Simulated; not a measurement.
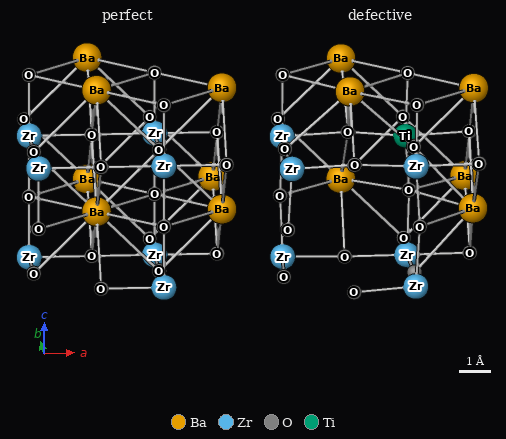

Left: perfect BaZrO3. Right: the same region with a pair of point defects, after relaxing the atoms in a supercell of 40 sites. The picture is a ball-and-stick view of the atoms within 5.4 Å of one point, seen from a free direction.

All numbers below come from an electronic-structure code, DFT, PBEsol, PAW, plane waves. Set-up: plane-wave cutoff 420 eV; k-point mesh 1 × 1 × 1; mesh shifted by (0.25, 0.25, 0.25); collinear spin. Fermi-Dirac smearing of 0.01 eV. The axes drawn are those of the host's conventional cell.

> What kind of defect was made?

A zirconium atom is replaced by titanium and a barium atom is taken out (a vacancy), the two sites 3.6 Å apart.

The charge state of the cell is 0.

> How does the lattice respond?

In the host the Zr atom has 6 O at 2.09 Å; the Ti atom ends with 6 O at 1.91 to 2.15 Å. Around the empty Ba site the host had 12 O at 2.96 Å; after relaxation the nearest atoms are 12 O at 3.04 to 3.11 Å, 1 Ti at 3.50 Å, 7 Zr at 3.57 to 3.61 Å. Of the host's atoms, an oxygen atom moves furthest from its site, by 0.16 Å. The Ti atom itself moves about 0.13 Å from where it was put, the exact value depending on how a shift of the host is counted. The cell's net moment is 2.00 μB.

Limits of the set-up: the periodic images lie only 8.4 Å apart, so the values are limited by the cell's size.

Time and hardware: the PBEsol relaxation behind this (39 atoms in its input) took 62 s of wall time on 7 threads of Arm Neoverse V2. Command: `dft run in.yaml --threads 7 --pin off --max-ram 13300MiB --runs-dir r --events-out ev --progress --plain`. The machine was shared with other jobs. The program was a development build.
